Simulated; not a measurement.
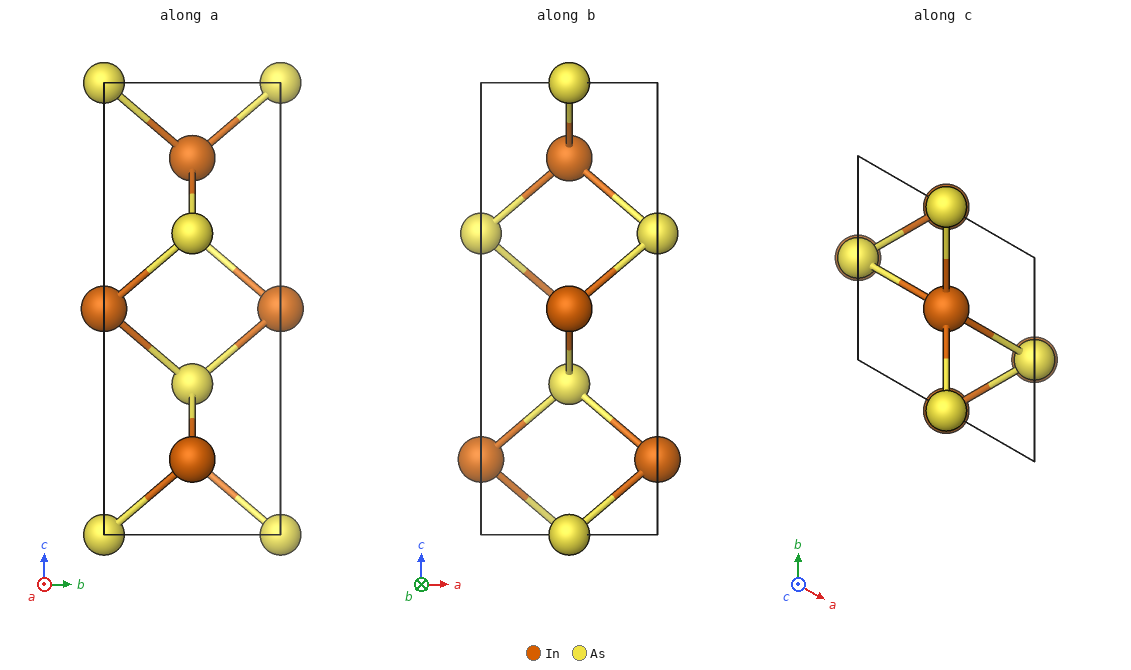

The image is a ball-and-stick drawing of a crystal, viewed along the a axis, along the b axis and along the c axis. The conventional unit cell is drawn as a box.

Lattice parameters: a = 4.362 Å, b = 4.362 Å, c = 9.669 Å, α = 90.00°, β = 90.00°, γ = 120.00°.

### Set out the cell and atoms as a table of Wyckoff sites.

Space group P6_222 (No. 180).
```
atom  site       x       y       z
  In    3d  0.0000  0.5000  0.1667
  As    3c  0.5000  0.5000  0.3333
```

Its origin is a structure type filled with these elements by a generator (whether the compound takes this form wasn't checked). The structure drawn was relaxed with the program, DFT PBE, scalar-relativistic, plane waves, PAW.

The PBE cell relaxation behind this (6 atoms in its input) took 2.9 min (wall time) on one thread of Arm Neoverse V2, with a peak memory of 0.59 GiB. The host was shared, so the time is rough. The program was a development build.
